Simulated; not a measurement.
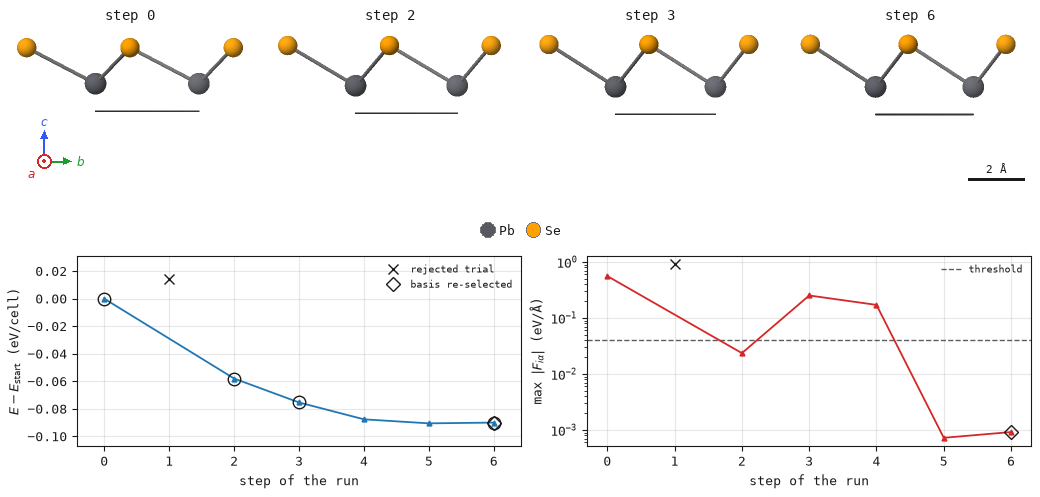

Frames of a relaxation of a free-standing layer of PbSe (a generated structure, set up in P3m1) (coarse preliminary run), marked on the history of the run. A ball-and-stick model of the cell of the calculation, outlined in the plane, without the vacuum, seen along the a axis.

These are results of DFT PBE, scalar-relativistic, plane waves, PAW, not measurements. (plane-wave cutoff 420 eV; k-point mesh 6 × 6 × 1; occupations gaussian; smearing width 0.1 eV; no spin polarisation; cell and atoms relaxed; force threshold 0.04 eV/Å; at most 70 steps)

Describe the path.

After 4 accepted moves (6 points after the start) the energy has fallen by 89.9 meV per cell of the calculation. Largest force component: 0.56 eV/Å at the start, 0.00092 eV/Å at the end. The line search rejected the trial step at point 1 of the run, counted from 0. At 1 point the geometry stayed and the basis and grid were re-selected for the new cell (energy shift of 0.6 meV per cell of the calculation at most each time). The largest moves relative to the cell and the layer's centre, 0.12 Å, are those of Pb and Se atoms. Largest moves by element: Pb 0.12 Å, Se 0.12 Å. In the plane the drawn cell goes a 4.325 → 4.093 Å (−5.4 %), b 4.325 → 4.093 Å (−5.4 %). Among the contacts that change: Pb–Se 2.817 → 2.821 Å. Among the angles between lasting bonds that change: Se–Pb–Se 100.3° → 93.0°, Pb–Se–Pb 100.3° → 93.0°. The program noted that it reset the height of the cell. From step 0 to 2: Pb and Se atoms move most (0.08 Å), energy −58.0 meV per cell of the calculation. From step 2 to 3: Pb and Se atoms move most (0.04 Å), energy −17.4 meV per cell of the calculation. From step 3 to 6: energy −14.6 meV per cell of the calculation.

Run time: the PBE cell relaxation behind this (2 atoms in its input) took 38 s of wall time on one thread of Intel Xeon Platinum 8488C (Sapphire Rapids), with a peak memory of 0.58 GiB. Command: `dft run input.yaml --threads 1 --pin off --max-ram 2048MiB --backend cpu --events-out ev --progress --plain --runs-dir out`. The host was shared, and the program was a development build.
